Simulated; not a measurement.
MnPt

```
Mn Pt
1.0
     5.15465    0.00000    0.00000
     0.00000    5.15465    0.00000
     0.00000    0.00000    5.15465
Mn Pt
4 4
Direct
  0.50000 0.00000 0.00000
  0.00000 0.50000 0.00000
  0.00000 0.00000 0.50000
  0.50000 0.50000 0.50000
  0.00000 0.00000 0.00000
  0.50000 0.50000 0.00000
  0.50000 0.00000 0.50000
  0.00000 0.50000 0.50000
```

Space group Fm-3m; a structure generated by program, which may or may not match a known phase; spin-polarised.

Level of theory: DFT PBE, scalar-relativistic, plane waves, PAW.

In a PAW calculation such maps are meaningful between the atoms, not at the nuclei.

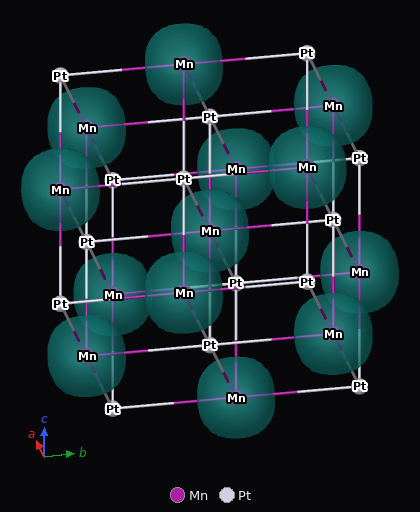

Figure 1. Isosurfaces of the spin density at +0.3 (teal) and −0.3 e/Å³ (pink), seen at an oblique angle. Sticks mark near contacts.

### Which atoms carry the moments, and with what signs?

The spin density sits on Mn: +3.7 μB (×4) in one cell of 8 atoms, with smaller moments on other sites: Pt (up to +0.23 μB): parallel moments, as they must be, since the calculation's own cell holds one magnetic site. The cell of the calculation (2 atoms) carries 4.1 μB of net spin moment. Only one sign reaches the isovalue.

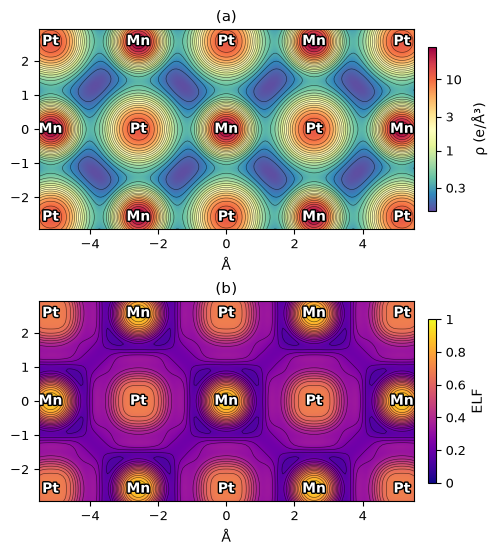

Figure 2. (a) valence pseudo-density; (b) ELF on the (100) plane of the conventional cell.

### What does the map show?

- Atoms in the plane: Mn and Pt.
- Mn–Pt (2.58 Å): ρ at the midpoint is about 0.41 e/Å³; the ELF is about 0.35 at the midpoint.
- Between the atoms the lowest density in this plane is 0.14 e/Å³.
- The features right at Mn and Pt lie inside the PAW spheres, where the map follows smoothed inner orbitals and isn't to be read closely.

### Does the calculation make it a metal, or give it a gap?

It has no gap at the Fermi level at this level of theory.

### What Bader charges does the calculation give?

Electrons move from Mn towards Pt. Bader charges: Mn +0.90 and Pt −0.90 e.

Cost: the run behind this (2 atoms in its input, 2 SCF iterations) needed 92 s (wall time) on one thread of Intel Xeon at 2.5 GHz (Skylake/Cascade Lake), with a peak memory of 0.52 GiB. Launch command: `dft run input.yaml --threads 1 --pin off --max-ram 2560MiB --backend cpu --events-out ev --progress --plain --runs-dir out`. The host was shared with other jobs. The program was a development build.
